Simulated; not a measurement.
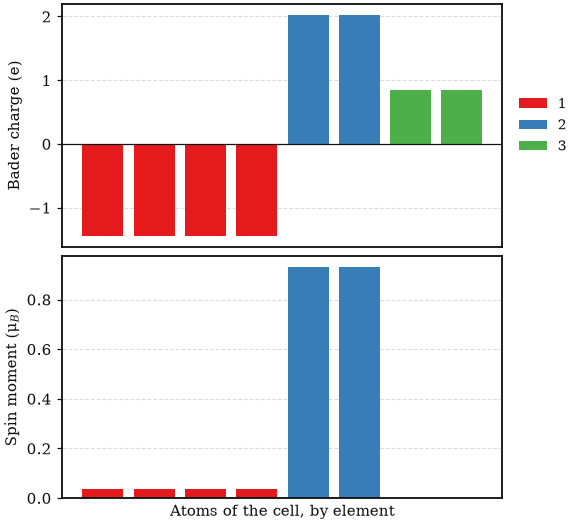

Bader charges of the atoms (positive: electrons lost), with their spin moments below.

The material is NaTiO2, space group R-3m (No. 166), 8 atoms in the cell, a structure borrowed from another compound.

Computed with an electronic-structure code: DFT with r2SCAN, PAW plane waves, Ueff = 3.32 eV on Ti d, spin-polarised, 4×7×4 k mesh, 500 eV cutoff.

Question: Which number is which element?

Answer: 1 is O; 2 is Ti; 3 is Na. The Bader charges are Ti +2.02 e, Na +0.85 e and O −1.44 e.

The structure was built from a prototype or by substitution, so it need not be a known phase. The atoms aren't at rest in this cell (largest force 3.6 eV/Å), so the relaxed material can differ. The cell is at −5 GPa in this functional.

Run time: the run behind this (8 atoms in its input) took 4.2 min (wall time) on one thread (processor not recorded). The program was a development build.
